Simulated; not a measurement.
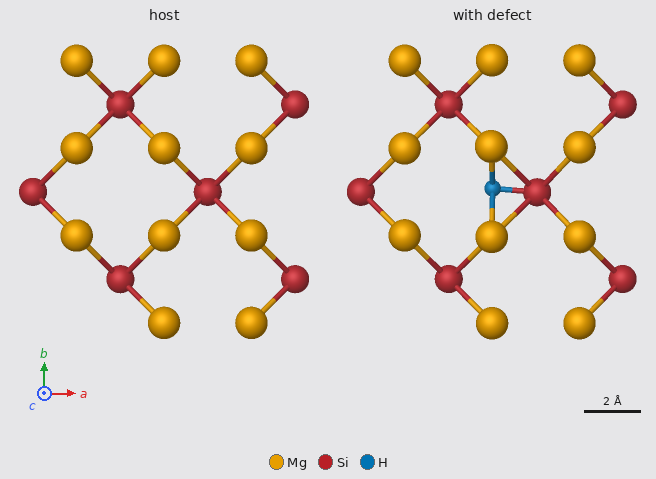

Left: perfect Mg₂Si. Right: the same region with one point defect, after relaxing the atoms in a supercell of 96 sites. The picture is a ball-and-stick view of the atoms within 6.0 Å of one point, in a slice 5.0 Å thick across the line of sight, seen along the c axis.

Theory: DFT, PBEsol, PAW, plane waves. (plane-wave cutoff 420 eV; k-point mesh 1 × 1 × 1; mesh shifted by (0.25, 0.25, 0.25); collinear spin) Fermi-Dirac smearing of 0.01 eV. The axes drawn are those of the host's conventional cell.

Question: Which defect is it?

Answer: An extra hydrogen atom is put between the host's atoms (an interstitial).

The charge state of the cell is 0.

Question: How does the lattice respond?

Answer: The H atom starts at a place that has, in the undisturbed host, about 1 Mg at 1.37 Å, 1 Si at 1.37 Å around it and ends with 1 Si at 1.62 Å. Of the host's atoms, a magnesium atom moves furthest from its site, by 0.11 Å. The H atom itself moves about 1.24 Å from where it was put, the exact value depending on how a shift of the host is counted. The cell's net moment is 0.99 μB.

The PBEsol relaxation behind this (97 atoms in its input) took 14 s of wall time on one NVIDIA GB200 GPU, with 8 threads of Arm Neoverse V2. The command was `dft run in.yaml --threads 8 --pin off --max-ram 118750MiB --runs-dir r --events-out ev --progress --plain --backend cuda --devices 0, --max-vram 170GiB`. The machine was shared, and the program was a development build.
